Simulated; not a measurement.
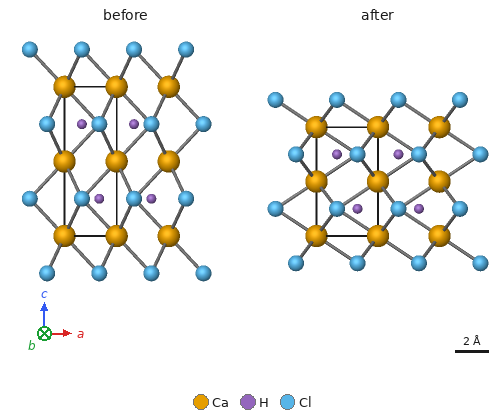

The structure of crystalline CaHCl (built on the KZnP type) before (left) and after (right) a relaxation, at one scale.

A ball-and-stick model of the cell of the calculation, repeated 2 × 1 × 1 with one cell outlined, seen along the b axis.

Case: KZnP type (P6_3/mmc, No. 194).

Method: DFT PBE, scalar-relativistic, plane waves, PAW.

Input
```yaml
crystal:
  lattice:
    - [3.6494635543, 0.0, 0.0]
    - [-1.8247317772, 3.1605281482, 0.0]
    - [0.0, 0.0, 9.047818026]
  atoms:
    - { symbol: Ca, position: [0.0, 0.0, 0.0] }
    - { symbol: Ca, position: [0.0, 0.0, 0.5] }
    - { symbol: H, position: [0.3333333333, 0.6666666667, 0.75] }
    - { symbol: H, position: [0.6666666667, 0.3333333333, 0.25] }
    - { symbol: Cl, position: [0.3333333333, 0.6666666667, 0.25] }
    - { symbol: Cl, position: [0.6666666667, 0.3333333333, 0.75] }
basis:
  ecutwfc: 420
kpoints:
  mp_grid: { grid: [12, 12, 4] }
hamiltonian:
  xc: pbe
scf:
  occupations: { method: gaussian, width: 0.1 }
output:
  forces: true
  stress: true
  eigenvalues: true
relax:
  adjacent_minimum: "off"
  f_tol: 0.01
  max_steps: 80
  cell: { stress_tol: 0.05 }
```

Run as
```bash
dft run input.yaml --threads 1 --pin off --max-ram 2560MiB --backend cpu --events-out ev --progress --plain --runs-dir out
```

> Describe what moved and what it gained.

Over 9 accepted moves (11 points after the start) the energy falls by 4.418 eV per cell of the calculation. All forces vanish by symmetry, so only the cell relaxes. The pressure goes from 3.30 to 0.02 GPa. The SCF was repeated twice at an unchanged geometry on a basis and grid sized afresh for the cell, which shifted the energy by 25.0 meV per cell of the calculation at most. The atoms keep their places relative to the cell (all moves are under 0.005 Å). The drawn cell changes as follows: a = b 3.649 → 4.304 Å (+17.9 %), c 9.048 → 6.605 Å (−27.0 %); the volume changes by +1.6 %. Some distances before and after: Ca1–Ca2 4.524 → 3.303 Å, Ca1–Cl5 3.091 → 2.984 Å. Bond angles that change, for instance: Ca1–Cl6–Ca2 94.1° → 67.2°, Cl5–Ca2–Cl6 107.6° → 87.7°, Cl5–Ca2–Cl5 72.4° → 92.3°. The space group stays P6_3/mmc (No. 194). The run took 75 s on 1 thread of Arm Neoverse V2, with other jobs on the host, peak memory 0.41 GiB.
